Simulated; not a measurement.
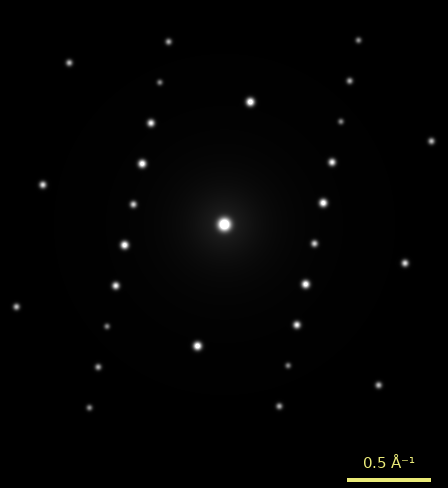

Simulated selected-area electron diffraction pattern (300 kV, kinematic approximation, thin crystal, B = 0.3 Å² for all atoms).

**Describe the geometry of this pattern.**

The spots form a rectangular net whose two shortest vectors correspond to d = 3.99 Å and 1.79 Å, 90.0° apart.

**What is the point symmetry of the pattern, intensities included?**

2mm. A zero-layer kinematic pattern is always centrosymmetric (Friedel's law).

**What was simulated?**

This cannot be fixed from one zone alone; the pattern is [102] of Al, space group P6/mmm (No. 191), a = 4.61 Å, c = 2.85 Å (hexagonal axes). The net vectors are 0 -1 0 (itself too weak to see) and -2 1 1. Structure: the input geometry of an electronic-structure calculation (not necessarily at equilibrium); the starting structure was generated, so it need not be a known form of this composition.

Run time: the run behind this (3 atoms in its input) took 1.4 s of wall time on 2 threads of Arm Neoverse V2. The host was shared with other jobs. The program was a development build.
